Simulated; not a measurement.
# MgO: one change and its effect

System: MgO (F-43m, 2 atoms in the cell).
Method of the first run: Kohn-Sham DFT of a periodic cell, PBEsol0, built-in PAW, no spin polarisation.

The structure was built on a prototype by a generator; it need not be a known phase. Text and figures count atoms from 1; the logs count them from 0 in places.

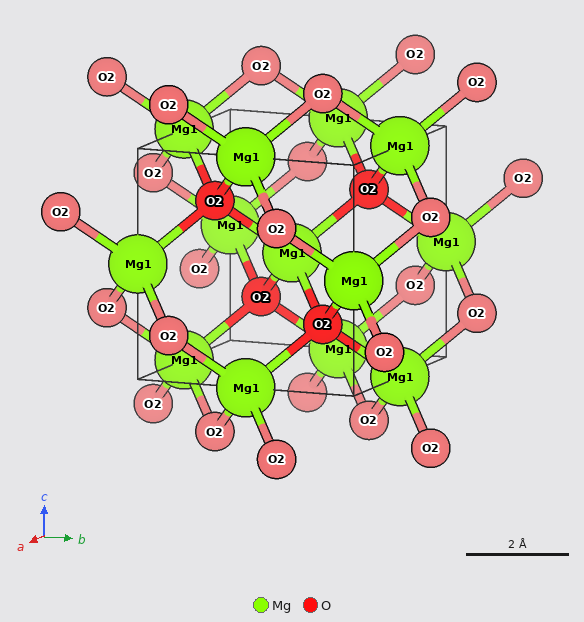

The starting structure (ball-and-stick view of the cell 4 times as large as that of the calculation, set on its symmetry axes, seen slightly off an axis; neighbours outside the cell are drawn fainter; atoms are numbered from 1 in the order of the input). An atom can appear more than once, as a periodic image. Near neighbours in the periodic cell (some may lie outside the picture): Mg has 4 O at 2.00 Å; O has 4 Mg at 2.00 Å.

**Input, the first run**
```yaml
crystal:
  lattice:
    - [0.0, 2.30616, 2.30616]
    - [2.30616, 0.0, 2.30616]
    - [2.30616, 2.30616, 0.0]
  atoms:
    - { symbol: Mg, position: [0.5, 0.5, 0.5] }
    - { symbol: O, position: [0.75, 0.75, 0.75] }
hamiltonian:
  xc: { exchange: pbesol, correlation: pbesol, exx: { coeff: 0.25 } }
  pseudopotentials: { kind: paw }
kpoints:
  mp_grid: { grid: [5, 5, 5] }
scf:
  occupations: { method: fermi_dirac, width: 0.05 }
output:
  forces: true
  stress: true
  eigenvalues: true
relax:
  f_tol: 0.01
  max_steps: 40
  cell: { stress_tol: 0.05 }
```

Hardware: 1 × NVIDIA H100 80GB HBM3, 2 threads of AMD EPYC (Zen 3), 1656 GiB of memory available, shared host.

**Output, shortened to warnings, some set-up lines, iterations and results (the first run)**
```
Basis set: ecut = 420 eV, 531 PW (Γ), exchange–correlation on 48×48×48 points (8 copies of the dense FFT grid, shifted against one another)
Symmetry: 24 space group operations
k-points: 10 of 125 (time reversal used)
Initial density: superposition of atomic densities (neutral atoms: chi_scale 0, normalization atom), corrected by the library's trained network
[...]
SCF iter   1: F=—  HF=-2475.574993 eV  |F-HF|=—  |Δ(HF+E_count)|=         —  Δρ=1.43e-2  dr2=4.35e-2  ethr=1.77e-3  ⟨swp⟩=9.6  Hψ=597  notcnv=0
SCF iter   2: F=—  HF=-2475.567399 eV  |F-HF|=—  |Δ(HF+E_count)|=   7.59e-3  Δρ=8.89e-3  dr2=1.41e-2  ethr=2.72e-4  ⟨swp⟩=3.2  Hψ=314  notcnv=0
SCF iter   3: F=-2475.563409 eV  HF=-2475.563434 eV  |F-HF|=2.53e-5  |Δ(HF+E_count)|=   3.96e-3  Δρ=7.67e-4  dr2=8.83e-5  ethr=5.58e-7  ⟨swp⟩=2.9  Hψ=492  notcnv=0
SCF 1 stopped early in 3 iterations: F = -2475.563409 eV  dr2 = 8.83e-5
SCF iter   1: F=—  HF=-2481.366094 eV  |F-HF|=—  |Δ(HF+E_count)|=         —  Δρ=7.70e-3  dr2=1.71e-2  ethr=5.52e-6  ⟨swp⟩=5.2  Hψ=513  notcnv=0
[... 109 lines ...]
SCF 20 converged in 2 iterations: F = -2481.387961 eV  dr2 = 3.50e-13
SCF iter   1: F=—  HF=-2481.387961 eV  |F-HF|=—  |Δ(HF+E_count)|=         —  Δρ=3.56e-8  dr2=2.01e-13  ethr=1.25e-12  ⟨swp⟩=10.1  Hψ=455  notcnv=0
SCF iter   2: F=-2481.387961 eV  HF=-2481.387961 eV  |F-HF|=9.09e-13  |Δ(HF+E_count)|=    0.00e0  Δρ=1.65e-8  dr2=3.31e-14  ethr=1.00e-12  ⟨swp⟩=2.0  Hψ=200  notcnv=0
SCF 21 converged in 2 iterations: F = -2481.387961 eV  dr2 = 3.31e-14
relax step   7: F+E_penalty+E_count = -2481.38796057 eV  Δ(F+E_penalty+E_count) = -4.547e-13 eV  max|allowed force component| = 1.428e-16 eV/Å  Δτ_max = 0.0000 Å  P = -0.003 …
basis re-selected at this cell: Δ(F+E_penalty+E_count) = -4.547e-13 eV, ΔP = -0.003 GPa vs the last step (what re-selecting the basis moved, of the pressure what is left beyond the Pulay correction that the steps carried, after the strain that the cell walked since its last selection, with what the …
hybrid SCF converged: 2 outer / 4 inner (+0 warm-up), last move |dexx| = 8.53e-14 eV, tail = 7.22e-14 eV
Stability not checked: this state was not tested for a lower state beside it, because the functional holds exact exchange (a hybrid, or Hartree-Fock), whose exchange loop this test does not read (fock_operator; see scf.lower_state_search)
Free energy (F): -2481.387961 eV
Frozen-core exchange: fock
Harris-Foulkes:  -2481.387961 eV  (|F-HF|=9.09e-13)
Internal energy: -2481.387961 eV  (E = F + TS)
E sigma→0 (E₀):  -2481.387961 eV
Fermi energy:    6.131552 eV
--- Per-component energies (eV) ---
  E_band       = -385.564528
  E_kinetic    = 255.236002
  E_local      = -1856.880027  (includes V_loc(G=0)·N_el)
  E_nonlocal   = 142.856719
  E_hartree    = 661.371395
  E_xc         = -80.049523
  E_vxc        = -102.985648  (∫ρ·V_xc dr)
  E_exx        = -77.990482  (= α·E_x^exact, valence–valence)
  E_paw        = -383.734352  (= ΣΔE_a)
  E_vpaw       = 9.444148  (= ΣTr[D̂ρ^β])
  E_aug_tail   = 0.002447  (compensation charges beyond the density's cutoff)
  E_ewald      = -1142.209153
  E_core_change = 0.009013  (= ΣΔE_core)
  E_smearing   = -0.000000  (= −TS)
  E_closure    = -0.000000  (closes the sum)
  Σ components = -2481.387961   (vs F -2481.387961, Δ=0.00e0)
--- Forces (eV/Å), atoms counted from 1 ---
  atom   1  Mg    -0.00000000    -0.00000000    -0.00000000
  atom   2  O      0.00000000     0.00000000     0.00000000
  max |Σ_I F_I| component: 2.32e-16 eV/Å
--- Stress (GPa, compression-positive) ---
       -0.002971       0.000000      -0.000000
        0.000000      -0.002971       0.000000
       -0.000000       0.000000      -0.002971
  P = ⅓ Tr σ = -0.0030 GPa (-0.030 kbar)
--- Relaxed structure (5 steps of the walk, 5 accepted, 2 SCFs on fresh bases) ---
  F+E_penalty+E_count = -2481.38796057 eV   max|allowed force component| = 1.428e-16 eV/Å   (the final SCF, on the basis selected at the relaxed cell)
  cell:  # Å, volume = 23.3483 Å³
    - [1.2165403452396586e-33, 2.268517118174004, 2.268517118174004]
[...]
```

The second run used a changed input.

**The two runs side by side**

```tsv
quantity	the first run	the second run
outcome	converged	converged
free energy per atom (eV)	−1240.6940	−1249.9743
gap on the mesh (eV)	5.99	5.70
pressure (GPa)	0.00	0.00
volume per atom (Å³)	11.67	12.02
largest force (eV/Å)	0.000	0.000
irreducible k-points	10	10
wall time (shared host)	2.7 min	1.8 min
```

Which change of the input explains these differences?

The change (lines with − go, lines with + come):
```diff
-  xc: { exchange: pbesol, correlation: pbesol, exx: { coeff: 0.25 } }
+  xc: b3lyp
```

The total energies belong to different methods, so their difference says nothing on which is more stable or more accurate. The gap on the mesh goes from 5.99 to 5.70 eV. The volume per atom goes from 11.67 to 12.02 Å³. On the same kind of shared host the second run took about 0.67 times as long.

**Output, shortened to warnings, some set-up lines, iterations and results (the second run)**
```
Basis set: ecut = 420 eV, 531 PW (Γ), exchange–correlation on 48×48×48 points (8 copies of the dense FFT grid, shifted against one another)
Symmetry: 24 space group operations
k-points: 10 of 125 (time reversal used)
Initial density: superposition of atomic densities (neutral atoms: chi_scale 0, normalization atom), corrected by the library's trained network
[...]
SCF iter   1: F=—  HF=-2499.172226 eV  |F-HF|=—  |Δ(HF+E_count)|=         —  Δρ=1.27e-2  dr2=2.68e-2  ethr=1.77e-3  ⟨swp⟩=9.5  Hψ=592  notcnv=0
SCF iter   2: F=—  HF=-2499.167763 eV  |F-HF|=—  |Δ(HF+E_count)|=   4.46e-3  Δρ=7.00e-3  dr2=1.03e-2  ethr=1.68e-4  ⟨swp⟩=3.6  Hψ=322  notcnv=0
SCF iter   3: F=-2499.165084 eV  HF=-2499.165029 eV  |F-HF|=5.45e-5  |Δ(HF+E_count)|=   2.73e-3  Δρ=9.84e-4  dr2=1.04e-4  ethr=6.43e-7  ⟨swp⟩=2.8  Hψ=488  notcnv=0
SCF 1 stopped early in 3 iterations: F = -2499.165084 eV  dr2 = 1.04e-4
SCF iter   1: F=—  HF=-2499.944706 eV  |F-HF|=—  |Δ(HF+E_count)|=         —  Δρ=5.07e-3  dr2=6.81e-3  ethr=6.51e-6  ⟨swp⟩=5.2  Hψ=509  notcnv=0
[... 79 lines ...]
SCF 16 converged in 2 iterations: F = -2499.948521 eV  dr2 = 1.74e-14
SCF iter   1: F=—  HF=-2499.948521 eV  |F-HF|=—  |Δ(HF+E_count)|=         —  Δρ=9.79e-9  dr2=1.29e-14  ethr=1.25e-12  ⟨swp⟩=11.5  Hψ=486  notcnv=0
SCF iter   2: F=-2499.948521 eV  HF=-2499.948521 eV  |F-HF|=9.09e-13  |Δ(HF+E_count)|=  4.55e-13  Δρ=4.35e-9  dr2=2.77e-15  ethr=1.00e-12  ⟨swp⟩=2.0  Hψ=200  notcnv=0
SCF 17 converged in 2 iterations: F = -2499.948521 eV  dr2 = 2.77e-15
relax step   6: F+E_penalty+E_count = -2499.94852131 eV  Δ(F+E_penalty+E_count) = -9.095e-13 eV  max|allowed force component| = 8.442e-17 eV/Å  Δτ_max = 0.0000 Å  P = -0.001 …
basis re-selected at this cell: Δ(F+E_penalty+E_count) = -9.095e-13 eV, ΔP = -0.001 GPa vs the last step (what re-selecting the basis moved, of the pressure what is left beyond the Pulay correction that the steps carried, after the strain that the cell walked since its last selection, with what the …
hybrid SCF converged: 2 outer / 4 inner (+0 warm-up), last move |dexx| = 0.00e0 eV, tail = 5.74e-15 eV
Stability not checked: this state was not tested for a lower state beside it, because the functional holds exact exchange (a hybrid, or Hartree-Fock), whose exchange loop this test does not read (fock_operator; see scf.lower_state_search)
Free energy (F): -2499.948521 eV
Frozen-core exchange: fock
Harris-Foulkes:  -2499.948521 eV  (|F-HF|=9.09e-13)
Internal energy: -2499.948521 eV  (E = F + TS)
E sigma→0 (E₀):  -2499.948521 eV
Fermi energy:    6.257028 eV
--- Per-component energies (eV) ---
  E_band       = -380.056357
  E_kinetic    = 255.357905
  E_local      = -1873.015018  (includes V_loc(G=0)·N_el)
  E_nonlocal   = 139.776039
  E_hartree    = 669.965045
  E_xc         = -85.774465
  E_vxc        = -109.236324  (∫ρ·V_xc dr)
  E_exx        = -62.419762  (= α·E_x^exact, valence–valence)
  E_paw        = -412.571865  (= ΣΔE_a)
  E_vpaw       = -8.032069  (= ΣTr[D̂ρ^β])
  E_aug_tail   = 0.002543  (compensation charges beyond the density's cutoff)
  E_ewald      = -1131.244853
  E_core_change = -0.024091  (= ΣΔE_core)
  E_smearing   = -0.000000  (= −TS)
  E_closure    = -0.000000  (closes the sum)
  Σ components = -2499.948521   (vs F -2499.948521, Δ=-4.55e-13)
--- Forces (eV/Å), atoms counted from 1 ---
  atom   1  Mg     0.00000000    -0.00000000    -0.00000000
  atom   2  O     -0.00000000     0.00000000     0.00000000
  max |Σ_I F_I| component: 1.27e-16 eV/Å
--- Stress (GPa, compression-positive) ---
       -0.000997       0.000000       0.000000
       -0.000000      -0.000997       0.000000
        0.000000       0.000000      -0.000997
  P = ⅓ Tr σ = -0.0010 GPa (-0.010 kbar)
--- Relaxed structure (4 steps of the walk, 4 accepted, 2 SCFs on fresh bases) ---
  F+E_penalty+E_count = -2499.94852131 eV   max|allowed force component| = 8.442e-17 eV/Å   (the final SCF, on the basis selected at the relaxed cell)
  cell:  # Å, volume = 24.0338 Å³
[...]
```

For the second run: Points of doubt noted for this run: forces on files of another functional.
